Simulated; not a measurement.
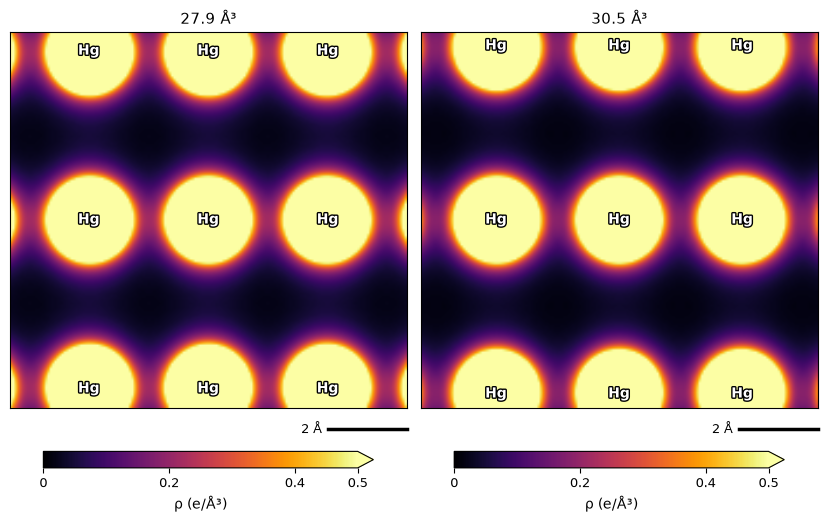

Hg. The valence pseudo-density of cells scaled evenly to different volumes (given per atom above each panel), on the (110) plane of each (indices in the axes of the cell below), at one length scale and on one colour scale.

Theory: DFT, PBE, PAW with the program's default frozen-core files, scalar-relativistic.

Core electrons are frozen (PAW), and the valence fields are smoothed inside the atomic spheres.

The largest cell:

```xyz
1
Lattice="3.1242 0.0000 0.0000 0.0000 3.1242 0.0000 0.0000 0.0000 3.1242" Properties=species:S:1:pos:R:3 pbc="T T T"
Hg    0.0000    0.0000    0.0000
```

| volume (Å³/atom) | Hg–Hg contact in the plane (Å) | ρ at its midpoint (e/Å³) | pressure (GPa) | 
| --- | --- | --- | --- |
| 27.85 | 3.031 | 0.217 | 1.3 | 
| 29.61 | 3.094 | ? | ? | 
| 30.50 | 3.124 | 0.185 | −0.3 | 

What values belong in the row with question marks?

Answer. Over the known rows ln ρ falls by 1.72 per Å of Hg–Hg distance (the line through the two), which gives 0.195 e/Å³ at 3.094 Å; the calculation gives 0.194 e/Å³. For the pressure, a straight line in volume between the neighbouring rows gives 0.2 GPa; the calculation gives 0.0.

Cost: 3 timed runs behind this took 2.9 to 5.6 s of wall time each, on one thread of Intel Xeon Platinum 8488C (Sapphire Rapids). Launch command: `dft run input.yaml --threads 1 --pin off --max-ram 2048MiB --backend cpu --events-out ev --progress --plain --runs-dir out`. The hosts were shared, and the program was a development build.
